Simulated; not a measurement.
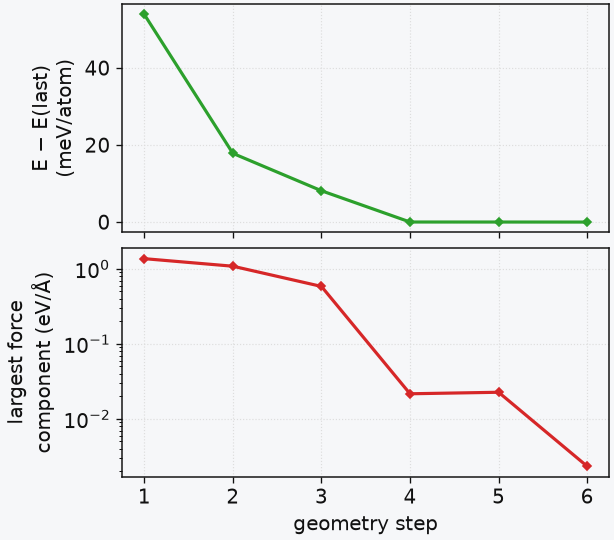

History of a geometry optimisation. TeMoS (slab, 3 atoms in the cell; biaxial strain +0.070, atoms relaxed); DFT PBE+D3(BJ), scalar-relativistic, plane waves, PAW; cutoff 420 eV, 12×12×1 k-mesh, Gaussian smearing of 0.02 eV. Only the atoms move.

The optimisation met its thresholds at geometry 6, counting the start as the first. The energy fell by about 54 meV/atom from the first step to the last. The largest force component goes from about 1.4 eV/Å at the start to 2.3 × 10⁻³ eV/Å at the end.

Run time: the PBE+D3(BJ) relaxation behind this (3 atoms in its input) took 18 s of wall time on 2 threads (processor not recorded). The program was a development build.
